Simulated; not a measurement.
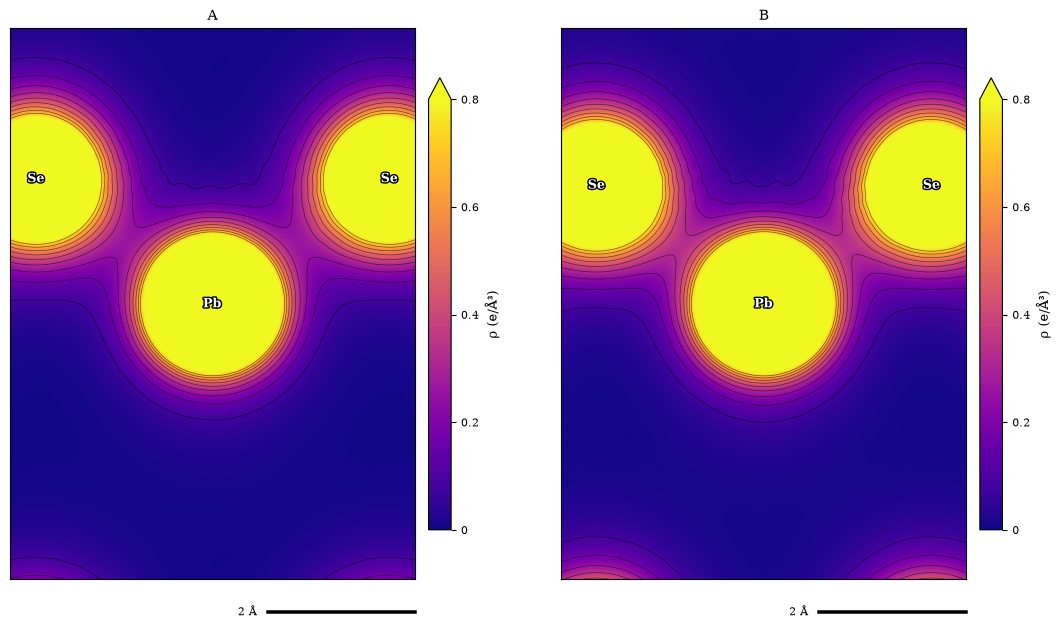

PbSe. The valence electron density of two cells that differ in size, on the (011̄) plane of each (indices in the axes of the calculation cell), at one length scale and on one colour scale: A has 39.2 Å³ an atom and B 33.4.

These are results of DFT LDA, scalar-relativistic, plane waves, PAW, not measurements.

Core electrons are frozen (PAW), and the valence fields are smoothed inside the atomic spheres.

The larger cell:

```cif
data_structure
_symmetry_space_group_name_H-M 'P 1'
_symmetry_Int_Tables_number 1
_cell_length_a 4.8056
_cell_length_b 4.8056
_cell_length_c 4.8056
_cell_angle_alpha 60.000
_cell_angle_beta 60.000
_cell_angle_gamma 60.000
_cell_volume 78.48
loop_
_atom_site_label
_atom_site_type_symbol
_atom_site_fract_x
_atom_site_fract_y
_atom_site_fract_z
_atom_site_occupancy
Pb1 Pb 0.00000 0.00000 0.00000 1
Se1 Se 0.25000 0.25000 0.25000 1
```

The smaller cell: a = 4.556 Å, b = 4.556 Å, c = 4.556 Å, α = 60.00°, β = 60.00°, γ = 60.00°.

Question: What does the compression do to the bonding and the properties?

Answer: From the larger cell to the smaller, the shortest Pb–Se contact goes from 2.94 to 2.79 Å, and the density at its midpoint from 0.26 to 0.33 e/Å³; the pressure goes from −1.3 to 6 GPa; the Kohn–Sham gap goes from 0.46 eV to metallic.

Run times: of two timed runs behind this (LDA single point; inputs of 2 atoms), the shorter took 14 s of wall time and the longer 17 s, on one thread of Arm Neoverse N1. Launch command: `dft run input.yaml --threads 1 --pin off --max-ram 1228MiB --backend cpu --events-out ev --progress --plain --runs-dir out`. The hosts were shared, and the program was a development build.
